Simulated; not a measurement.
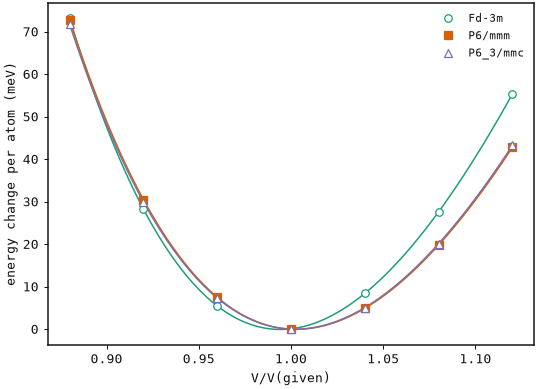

Calculation: plane-wave DFT, scalar-relativistic PAW made under PBE with cores redone for the functional, no dispersion; the given relaxed cell is scaled uniformly, energy at zero smearing counts from the unscaled cell, pressure at the given Fermi-Dirac smearing is positive in compression. Level: PBE, no spin polarisation.

- wave cutoff: 420 eV

Caption: Energy change per atom against V/V(given), with one curve for each structure, for Ge. Each energy curve has its own zero, so the curves don't rank the structures.

Settings that differ: Fd-3m: k mesh 9×9×9, smearing width 0.05 eV; P6/mmm: k mesh 10×10×15, smearing width 0.1 eV; P6_3/mmc: k mesh 19×19×11, smearing width 0.1 eV; V(given) differs: Fd-3m 24.04 Å³/atom, P6/mmm 19.38 Å³/atom, P6_3/mmc 19.35 Å³/atom.

The fitted equilibrium volumes, smallest first, are P6_3/mmc 19.40, P6/mmm 19.44, Fd-3m 23.90 Å³/atom. The fitted bulk moduli, smallest first, are Fd-3m 58.6, P6_3/mmc 63.1, P6/mmm 63.1 GPa.

Run times: 21 timed runs behind this (PBE equation of state; inputs of 2 to 3 atoms) took 2.1 to 16 s of wall time each (median 11 s), on one thread (processor not recorded). The program was a development build.
